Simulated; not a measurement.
## Geometry relaxation, with input and output: Bi2Pb2Te2S3 (part 2 of 2)

The same run, continued: Bi2Pb2Te2S3 (P-3m1, 18 atoms in the cell); DFT, PBE, plane-wave PAW, default files, scalar-relativistic, no spin polarisation; cutoff 420 eV, 8×8×1 k-mesh, Fermi–Dirac smearing of 0.02 eV. It belongs to a series of runs on one base structure; here: x and y stretched by +1 %, ions relaxed.

Geometry of the input (Å; fractional positions):
```
4.3031  0.0000  0.0000
-2.1516  3.7266  0.0000
0.0000  0.0000  33.8180
Bi 0.3333  0.6667  0.2029
Bi 0.6667  0.3333  0.7971
Bi 0.3333  0.6667  0.3981
Bi 0.6667  0.3333  0.6019
Te 0.3333  0.6667  0.7441
Te 0.6667  0.3333  0.2559
Te 0.0000  0.0000  0.3451
Te 0.0000  0.0000  0.6549
Pb 0.3333  0.6667  0.8990
Pb 0.6667  0.3333  0.1010
Pb 0.0000  0.0000  0.0000
Pb 0.0000  0.0000  0.5000
S  0.0000  0.0000  0.8488
S  0.0000  0.0000  0.1512
S  0.3333  0.6667  0.0504
S  0.6667  0.3333  0.9496
S  0.3333  0.6667  0.5502
S  0.6667  0.3333  0.4498
```

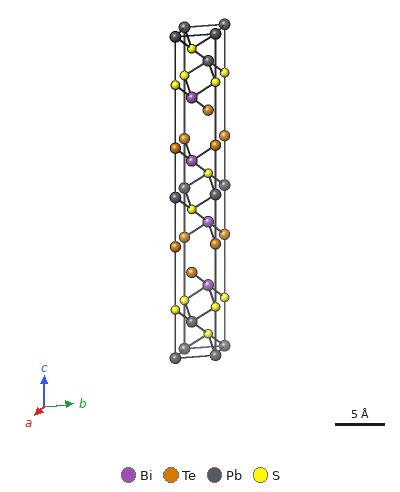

The geometry at step 2 of the log (ball-and-stick view of the cell of the calculation, seen slightly off an axis).

**Output, continued**
```
--- PAW observables at the nuclei: V_zz in 10²¹ V/m², potentials from the cell's mean, atoms counted from 1 ---
  atom   1  Bi V_zz =    -1.533528   η = 0.0000   by run symmetry: allowed   C_q = +19.1336 MHz
            electrostatic potential = -17827.830089 V   contact ρ = 17906656.003831 e/Å³
  atom   2  Bi V_zz =    -1.533528   η = 0.0000   by run symmetry: allowed   C_q = +19.1336 MHz
            electrostatic potential = -17827.830089 V   contact ρ = 17906656.003831 e/Å³
  atom   3  Bi V_zz =    -1.586074   η = 0.0000   by run symmetry: allowed   C_q = +19.7892 MHz
            electrostatic potential = -17827.832180 V   contact ρ = 17906655.301913 e/Å³
  atom   4  Bi V_zz =    -1.586074   η = 0.0000   by run symmetry: allowed   C_q = +19.7892 MHz
            electrostatic potential = -17827.832180 V   contact ρ = 17906655.301913 e/Å³
  atom   5  Te V_zz =    -1.030538   η = 0.0000   by run symmetry: allowed
            electrostatic potential = -8647.967341 V   contact ρ = 1468752.607367 e/Å³
  atom   6  Te V_zz =    -1.030538   η = 0.0000   by run symmetry: allowed
            electrostatic potential = -8647.967341 V   contact ρ = 1468752.607367 e/Å³
  atom   7  Te V_zz =    -0.889381   η = 0.0000   by run symmetry: allowed
            electrostatic potential = -8647.970459 V   contact ρ = 1468752.596825 e/Å³
  atom   8  Te V_zz =    -0.889381   η = 0.0000   by run symmetry: allowed
            electrostatic potential = -8647.970459 V   contact ρ = 1468752.596825 e/Å³
  atom   9  Pb V_zz =    +1.180535   η = 0.0000   by run symmetry: allowed
            electrostatic potential = -17477.453024 V   contact ρ = 16532732.450197 e/Å³
  atom  10  Pb V_zz =    +1.180535   η = 0.0000   by run symmetry: allowed
            electrostatic potential = -17477.453024 V   contact ρ = 16532732.450197 e/Å³
  atom  11  Pb V_zz =    +1.124003   η = 0.0000   by run symmetry: allowed
            electrostatic potential = -17477.461675 V   contact ρ = 16532737.420242 e/Å³
  atom  12  Pb V_zz =    +1.300639   η = 0.0000   by run symmetry: allowed
            electrostatic potential = -17477.446300 V   contact ρ = 16532726.349879 e/Å³
  atom  13  S  V_zz =    -0.220421   η = 0.0000   by run symmetry: allowed   C_q = +0.3699 MHz
            electrostatic potential = -1635.959426 V   contact ρ = 19770.928880 e/Å³
  atom  14  S  V_zz =    -0.220421   η = 0.0000   by run symmetry: allowed   C_q = +0.3699 MHz
            electrostatic potential = -1635.959426 V   contact ρ = 19770.928880 e/Å³
  atom  15  S  V_zz =    -0.657813   η = 0.0000   by run symmetry: allowed   C_q = +1.1039 MHz
            electrostatic potential = -1636.039343 V   contact ρ = 19770.059614 e/Å³
  atom  16  S  V_zz =    -0.657813   η = 0.0000   by run symmetry: allowed   C_q = +1.1039 MHz
            electrostatic potential = -1636.039343 V   contact ρ = 19770.059614 e/Å³
  atom  17  S  V_zz =    -0.222558   η = 0.0000   by run symmetry: allowed   C_q = +0.3735 MHz
            electrostatic potential = -1635.955749 V   contact ρ = 19770.951935 e/Å³
  atom  18  S  V_zz =    -0.222558   η = 0.0000   by run symmetry: allowed   C_q = +0.3735 MHz
            electrostatic potential = -1635.955749 V   contact ρ = 19770.951935 e/Å³
--- Band table (eV; the first three rows and the last of 10) ---
  k-point 0: bands = ["-28.3472", "-28.3472", "-28.3472", "-28.3472", "-28.3438", "-28.3438", "-28.3438", "-28.3438", "-28.3420", "-28.3420", "-28.3420", "-28.3420", "-28.3402", "-28.3402", "-28.3391", "-28.3391", "-28.3391", "-28.3391", "-28.3373", "-28.3373", "-14.9819", "-14.9819", "-14.9819", "-14.9819", "-14.9795", "-14.9795", "-14.9795", "-14.9795", "-14.9758", "-14.9758", "-14.9733", "-14.9733", "-14.9693", "-14.9693", "-14.9693", "-14.9693", "-14.9668", "-14.9668", "-14.9668", "-14.9668", "-8.7022", "-8.6979", "-8.6977", "-8.6977", "-8.6977", "-8.6963", "-8.6963", "-8.6915", "-8.6909", "-8.6909", "-8.6883", "-8.6883", "-8.6795", "-8.6795", "-8.6764", "-8.6764", "-8.6751", "-8.6751", "-8.6557", "-8.6557", "-5.4223", "-5.3491", "-5.3222", "-5.1616", "-4.8587", "-4.3711", "-3.9634", "-3.7130", "-3.7069", "-3.5265", "-0.9755", "-0.8089", "-0.5750", "-0.3441", "0.1533", "0.9547", "1.0775", "1.6659", "5.7456", "5.8203", "5.9081", "5.9081", "5.9461", "5.9461", "5.9543", "5.9543", "6.0367", "6.0367", "6.1377", "6.1377", "6.2452", "6.3066", "6.3066", "6.4565", "6.5306", "6.9787", "6.9841", "6.9993", "6.9993", "7.0261", "7.0261", "7.1509", "7.1509", "7.1830", "7.1830", "7.4600", "7.6513", "7.9532", "8.3347", "8.6942", "8.8999", "9.4097", "9.4328", "9.4328", "9.6118", "9.6118", "9.6357", "9.6357", "9.7047", "9.9179", "9.9179", "10.5236", "10.5236", "10.8301", "11.1713", "11.4901", "11.4901", "11.7306", "11.7306", "12.1899"]
  k-point 1: bands = ["-28.3472", "-28.3472", "-28.3471", "-28.3471", "-28.3439", "-28.3438", "-28.3437", "-28.3437", "-28.3421", "-28.3421", "-28.3420", "-28.3420", "-28.3401", "-28.3401", "-28.3391", "-28.3391", "-28.3390", "-28.3390", "-28.3372", "-28.3372", "-14.9828", "-14.9828", "-14.9804", "-14.9804", "-14.9795", "-14.9795", "-14.9770", "-14.9770", "-14.9744", "-14.9744", "-14.9719", "-14.9719", "-14.9709", "-14.9709", "-14.9696", "-14.9696", "-14.9684", "-14.9684", "-14.9671", "-14.9671", "-8.7082", "-8.7043", "-8.6990", "-8.6982", "-8.6977", "-8.6947", "-8.6932", "-8.6921", "-8.6913", "-8.6899", "-8.6868", "-8.6849", "-8.6827", "-8.6810", "-8.6789", "-8.6754", "-8.6738", "-8.6714", "-8.6596", "-8.6548", "-5.2989", "-5.2271", "-5.1978", "-5.0345", "-4.7494", "-4.2746", "-3.8633", "-3.6313", "-3.6279", "-3.4570", "-0.9977", "-0.8735", "-0.6199", "-0.4692", "0.1369", "0.8135", "0.8833", "1.3870", "5.1634", "5.2712", "5.3175", "5.5481", "5.6274", "5.6436", "5.6681", "5.7210", "5.7788", "5.8299", "5.9053", "5.9194", "5.9584", "5.9977", "6.0273", "6.3112", "6.3826", "6.4335", "6.8613", "6.8713", "6.9171", "7.0128", "7.0689", "7.0793", "7.1235", "7.2251", "7.2760", "7.3381", "7.5952", "7.6803", "8.8951", "9.0909", "9.2104", "9.5906", "9.6168", "9.6653", "9.8368", "9.8423", "9.8796", "9.8804", "10.1510", "10.2134", "10.3245", "10.7102", "10.7331", "11.2398", "11.3960", "11.4956", "11.5821", "11.6556", "11.7955", "12.1667"]
  k-point 2: bands = ["-28.3472", "-28.3472", "-28.3467", "-28.3467", "-28.3439", "-28.3439", "-28.3433", "-28.3433", "-28.3423", "-28.3423", "-28.3419", "-28.3419", "-28.3399", "-28.3399", "-28.3391", "-28.3391", "-28.3389", "-28.3389", "-28.3369", "-28.3369", "-14.9860", "-14.9860", "-14.9836", "-14.9836", "-14.9745", "-14.9745", "-14.9740", "-14.9740", "-14.9721", "-14.9721", "-14.9716", "-14.9716", "-14.9702", "-14.9702", "-14.9698", "-14.9698", "-14.9677", "-14.9677", "-14.9673", "-14.9673", "-8.7383", "-8.7248", "-8.7199", "-8.7023", "-8.6962", "-8.6956", "-8.6944", "-8.6911", "-8.6881", "-8.6857", "-8.6832", "-8.6830", "-8.6801", "-8.6737", "-8.6712", "-8.6685", "-8.6666", "-8.6623", "-8.6613", "-8.6516", "-4.9472", "-4.8810", "-4.8457", "-4.6771", "-4.4487", "-4.0264", "-3.5942", "-3.4414", "-3.4087", "-3.2893", "-1.1791", "-1.1415", "-0.9078", "-0.8745", "0.1407", "0.4874", "0.5019", "0.8233", "4.1214", "4.2331", "4.3443", "4.6400", "4.9620", "5.1175", "5.1677", "5.2085", "5.2105", "5.2957", "5.4459", "5.5415", "5.6754", "5.7702", "5.8575", "5.9725", "6.1200", "6.1558", "6.3430", "6.5086", "6.6079", "6.7164", "6.7891", "6.8523", "6.8976", "6.9878", "7.0174", "7.3183", "7.4282", "7.6329", "9.1127", "9.3160", "9.5848", "9.8020", "9.9863", "10.1102", "10.1855", "10.2650", "10.4318", "10.5714", "10.5891", "10.6726", "10.9588", "11.0109", "11.1307", "11.4141", "11.4744", "11.8094", "11.8433", "12.0108", "12.0442", "12.1792"]
  k-point 9: bands = ["-28.3469", "-28.3469", "-28.3464", "-28.3464", "-28.3435", "-28.3435", "-28.3432", "-28.3432", "-28.3424", "-28.3424", "-28.3420", "-28.3420", "-28.3395", "-28.3395", "-28.3389", "-28.3389", "-28.3388", "-28.3388", "-28.3364", "-28.3364", "-14.9850", "-14.9850", "-14.9825", "-14.9825", "-14.9775", "-14.9775", "-14.9750", "-14.9750", "-14.9738", "-14.9738", "-14.9713", "-14.9713", "-14.9686", "-14.9686", "-14.9662", "-14.9662", "-14.9655", "-14.9655", "-14.9630", "-14.9630", "-8.7593", "-8.7439", "-8.7339", "-8.7177", "-8.7163", "-8.7112", "-8.6916", "-8.6839", "-8.6832", "-8.6811", "-8.6761", "-8.6761", "-8.6743", "-8.6687", "-8.6666", "-8.6650", "-8.6630", "-8.6586", "-8.6498", "-8.6492", "-3.9284", "-3.8965", "-3.8917", "-3.8353", "-3.7646", "-3.6830", "-2.8168", "-2.8126", "-2.8126", "-2.8030", "-2.2390", "-2.2357", "-2.1717", "-2.1685", "-0.1526", "-0.0144", "0.0080", "0.1661", "3.4545", "3.5818", "3.7021", "3.9380", "3.9931", "4.0209", "4.0465", "4.1310", "4.2063", "4.2674", "4.5353", "4.6215", "4.6913", "4.8715", "5.1000", "5.4181", "5.4866", "5.6164", "5.7976", "6.1238", "6.2329", "6.3338", "6.3735", "6.6487", "6.6978", "7.1016", "7.1081", "7.2041", "7.2164", "7.3309", "9.5979", "9.8127", "9.8453", "10.1790", "10.1996", "10.5309", "10.5907", "10.7230", "10.7786", "10.8763", "11.1820", "11.3124", "11.4143", "11.5922", "11.6225", "11.9855", "12.0247", "12.1264", "12.1581", "12.3080", "12.3563", "12.4774"]
--- Relaxed structure (3 steps of the walk, 3 accepted, 0 SCFs on fresh bases) ---
  F+E_penalty+E_count = -130551.32835389 eV   max|allowed force component| = 5.285e-3 eV/Å
  atoms:
    - { symbol: Bi, position: [0.33333333333333326, 0.6666666666666665, 0.2018576873229609] }
    - { symbol: Bi, position: [0.6666666666666665, 0.33333333333333326, 0.7981423126770392] }
    - { symbol: Bi, position: [0.33333333333333326, 0.6666666666666665, 0.39857100183226934] }
    - { symbol: Bi, position: [0.6666666666666665, 0.33333333333333326, 0.6014289981677308] }
    - { symbol: Te, position: [0.33333333333333326, 0.6666666666666665, 0.7456367512747489] }
    - { symbol: Te, position: [0.6666666666666665, 0.33333333333333326, 0.25436324872525107] }
    - { symbol: Te, position: [-3.76479538140395e-33, 3.8717233484398064e-33, 0.34603770365020714] }
    - { symbol: Te, position: [-7.069293351414206e-33, -3.811429547685461e-33, 0.653962296349793] }
    - { symbol: Pb, position: [0.33333333333333326, 0.6666666666666665, 0.8995155063112472] }
    - { symbol: Pb, position: [0.6666666666666665, 0.33333333333333326, 0.10048449368875281] }
    - { symbol: Pb, position: [1.858736873317237e-33, -3.876030048493689e-35, -6.768210075959477e-21] }
    - { symbol: Pb, position: [-4.816293009004596e-33, -2.1533500269409381e-35, 0.5] }
    - { symbol: S, position: [5.6725734779949486e-33, 5.5599497695615016e-33, 0.8496768477356783] }
    - { symbol: S, position: [1.8973417732793275e-33, -5.809738372686651e-33, 0.15032315226432172] }
    - { symbol: S, position: [0.33333333333333326, 0.6666666666666665, 0.050152601057527856] }
    - { symbol: S, position: [0.6666666666666665, 0.33333333333333326, 0.9498473989424722] }
    - { symbol: S, position: [0.33333333333333326, 0.6666666666666665, 0.5499747726624634] }
    - { symbol: S, position: [0.6666666666666665, 0.33333333333333326, 0.4500252273375365] }
--- Löwdin populations: 18 sites ---
  site symbol       q [e]
     0     Bi     14.4698
     1     Bi     14.4698
     2     Bi     14.4698
     3     Bi     14.4698
     4     Te     16.1407
     5     Te     16.1407
     6     Te     16.1414
     7     Te     16.1414
     8     Pb     13.4745
     9     Pb     13.4745
    10     Pb     13.4622
    11     Pb     13.4870
    12      S      6.5265
    13      S      6.5265
    14      S      6.4819
    15      S      6.4819
    16      S      6.5261
    17      S      6.5261
  spilling = 0.002729 (of n_electrons = 216.000000)
```

**Trajectory as extended XYZ (Å, eV, eV/Å), 3 frames, from step=1 to step=3**
```
18
Lattice="4.3031 0.0000 0.0000 -2.1516 3.7266 0.0000 0.0000 0.0000 33.8180" Properties=species:S:1:pos:R:3:forces:R:3 step=1 energy=-130551.32094
Bi    0.0000    2.4844    6.8628    0.0000   0.0000   0.0569
Bi    2.1516    1.2422   26.9551    0.0000   0.0000  -0.0569
Bi    0.0000    2.4844   13.4619    0.0000   0.0000  -0.0565
Bi    2.1516    1.2422   20.3560    0.0000   0.0000   0.0565
Te    0.0000    2.4844   25.1634    0.0000   0.0000   0.1192
Te    2.1516    1.2422    8.6546    0.0000   0.0000  -0.1192
Te    0.0000    0.0000   11.6696    0.0000   0.0000   0.1175
Te    0.0000    0.0000   22.1484    0.0000   0.0000  -0.1175
Pb    0.0000    2.4844   30.4011    0.0000   0.0000  -0.0022
Pb    2.1516    1.2422    3.4169    0.0000   0.0000   0.0022
Pb    0.0000    0.0000    0.0000    0.0000   0.0000   0.0000
Pb    0.0000    0.0000   16.9090    0.0000   0.0000   0.0000
S     0.0000    0.0000   28.7055    0.0000   0.0000   0.0024
S     0.0000    0.0000    5.1125    0.0000   0.0000  -0.0024
S     0.0000    2.4844    1.7058    0.0000   0.0000  -0.0014
S     2.1516    1.2422   32.1122    0.0000   0.0000   0.0014
S     0.0000    2.4844   18.6081    0.0000   0.0000   0.0005
S     2.1516    1.2422   15.2098    0.0000   0.0000  -0.0005
18
Lattice="4.3031 0.0000 0.0000 -2.1516 3.7266 0.0000 0.0000 0.0000 33.8180" Properties=species:S:1:pos:R:3:forces:R:3 step=2 energy=-130551.32673
Bi    0.0000    2.4844    6.8262    0.0000   0.0000  -0.0554
Bi    2.1516    1.2422   26.9918    0.0000   0.0000   0.0554
Bi    0.0000    2.4844   13.4837    0.0000   0.0000   0.0541
Bi    2.1516    1.2422   20.3343    0.0000   0.0000  -0.0541
Te    0.0000    2.4844   25.2276    0.0000   0.0000  -0.0692
Te    2.1516    1.2422    8.5904    0.0000   0.0000   0.0692
Te    0.0000    0.0000   11.7188    0.0000   0.0000  -0.0727
Te    0.0000    0.0000   22.0992    0.0000   0.0000   0.0727
Pb    0.0000    2.4844   30.4173    0.0000   0.0000   0.0029
Pb    2.1516    1.2422    3.4006    0.0000   0.0000  -0.0029
Pb    0.0000    0.0000    0.0000    0.0000   0.0000   0.0000
Pb    0.0000    0.0000   16.9090    0.0000   0.0000   0.0000
S     0.0000    0.0000   28.7319    0.0000   0.0000   0.0113
S     0.0000    0.0000    5.0860    0.0000   0.0000  -0.0113
S     0.0000    2.4844    1.6975    0.0000   0.0000  -0.0027
S     2.1516    1.2422   32.1204    0.0000   0.0000   0.0027
S     0.0000    2.4844   18.5976    0.0000   0.0000  -0.0075
S     2.1516    1.2422   15.2204    0.0000   0.0000   0.0075
18
Lattice="4.3031 0.0000 0.0000 -2.1516 3.7266 0.0000 0.0000 0.0000 33.8180" Properties=species:S:1:pos:R:3:forces:R:3 step=3 energy=-130551.32835
Bi    0.0000    2.4844    6.8264    0.0000   0.0000   0.0009
Bi    2.1516    1.2422   26.9916    0.0000   0.0000  -0.0009
Bi    0.0000    2.4844   13.4789    0.0000   0.0000  -0.0015
Bi    2.1516    1.2422   20.3391    0.0000   0.0000   0.0015
Te    0.0000    2.4844   25.2159    0.0000   0.0000   0.0053
Te    2.1516    1.2422    8.6020    0.0000   0.0000  -0.0053
Te    0.0000    0.0000   11.7023    0.0000   0.0000   0.0045
Te    0.0000    0.0000   22.1157    0.0000   0.0000  -0.0045
Pb    0.0000    2.4844   30.4198    0.0000   0.0000  -0.0015
Pb    2.1516    1.2422    3.3982    0.0000   0.0000   0.0015
Pb    0.0000    0.0000    0.0000    0.0000   0.0000   0.0000
Pb    0.0000    0.0000   16.9090    0.0000   0.0000   0.0000
S     0.0000    0.0000   28.7343    0.0000   0.0000  -0.0009
S     0.0000    0.0000    5.0836    0.0000   0.0000   0.0009
S     0.0000    2.4844    1.6961    0.0000   0.0000  -0.0001
S     2.1516    1.2422   32.1219    0.0000   0.0000   0.0001
S     0.0000    2.4844   18.5990    0.0000   0.0000   0.0013
S     2.1516    1.2422   15.2189    0.0000   0.0000  -0.0013
```

**Results in brief**

- outcome: converged
- space group (tolerance 0.01 Å): P-3m1 (164)
- electrons treated: 216
- free energy: −130551.3284 eV
- Fermi energy: 8.144 eV
- pressure: 0.17 GPa
- final volume: 542.31 Å³
- field gradient V_zz (10²¹ V/m²): Bi −1.53, Bi −1.53, Bi −1.59, Bi −1.59, Te −1.03, Te −1.03, Te −0.89, Te −0.89 (the first 8 of 18 sites)
- largest force (length of the vector) at the end: 0.005 eV/Å
- final cell: a = 4.303 Å, b = 4.303 Å, c = 33.818 Å, α = 90.00°, β = 90.00°, γ = 120.00°
- hardware: 4 threads of Arm Neoverse V1, 24 GiB of memory available, shared host
- wall time: 40 s (CPU time 2.5 min)
- peak memory: 2.1 GiB

**Notes**

The program warns: the field gradients leave out spin–orbit coupling; the SCF threshold is looser than advised for the printed stress. Spin–orbit coupling is left out, which matters for Bi and Pb.
